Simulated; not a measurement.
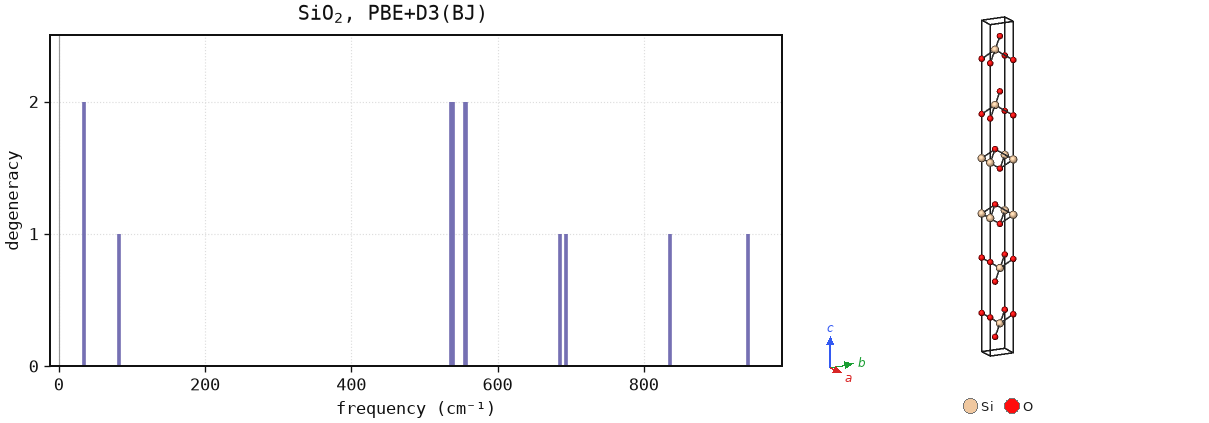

The figure shows the zone-centre optical phonon frequencies (the three acoustic modes are left out) for SiO₂, space group R-3m (No. 166) (cell built by us, not taken from a database). The conventional cell is drawn beside the plot.

Structure:
```cif
data_structure
_symmetry_space_group_name_H-M 'P 1'
_symmetry_Int_Tables_number 1
_cell_length_a 2.6869
_cell_length_b 2.6870
_cell_length_c 9.3065
_cell_angle_alpha 90.019
_cell_angle_beta 98.273
_cell_angle_gamma 120.001
_cell_volume 57.38
loop_
_atom_site_label
_atom_site_type_symbol
_atom_site_fract_x
_atom_site_fract_y
_atom_site_fract_z
_atom_site_occupancy
Si1 Si 0.83283 0.41644 0.24932 1
Si2 Si 0.16717 0.58356 0.75068 1
O1 O 0.43315 0.71649 0.14961 1
O2 O 0.23254 0.11640 0.34908 1
O3 O 0.56685 0.28351 0.85039 1
O4 O 0.76746 0.88360 0.65092 1
```

Computed with an electronic-structure code: harmonic phonon frequencies at the zone centre with atoms at rest in the given cell, without the long-range term of polar modes, the three translations left out, imaginary frequencies are negative; plane waves with PAW datasets, Γ-centred k mesh. Level: PBE with D3(BJ), no spin polarisation.

```json
{"setting": "wave cutoff", "value": "420 eV"}
{"setting": "k mesh", "value": "10×10×4"}
{"setting": "occupations", "value": "fixed"}
{"setting": "pressure", "value": "0 GPa"}
{"setting": "phonon method", "value": "linear response"}
```

Question: What do the frequencies say about stability?

Answer: No frequency is imaginary, so the structure is stable to these displacements (zone-boundary modes weren't tested here).

Question: What is the highest frequency?

Answer: The highest mode lies at 943.0 cm⁻¹ (without the field of polar modes).

Question: List the optical modes with their degeneracies.

Answer: 33.9 (×2), 82.5, 537.0 (×2), 538.5 (×2), 555.8 (×2), 556.8 (×2), 685.9, 693.2, 836.0, 943.0 cm⁻¹.

Timing: the PBE+D3(BJ) phonon run behind this needed 2.6 min on one thread of Intel Xeon 6975P-C (Granite Rapids), with a peak memory of 1.2 GiB. Command: `dft run input.yaml --threads 1 --pin off --max-ram 2560MiB --backend cpu --events-out ev --progress --plain --runs-dir out`. The host was shared, and the program was a development build.
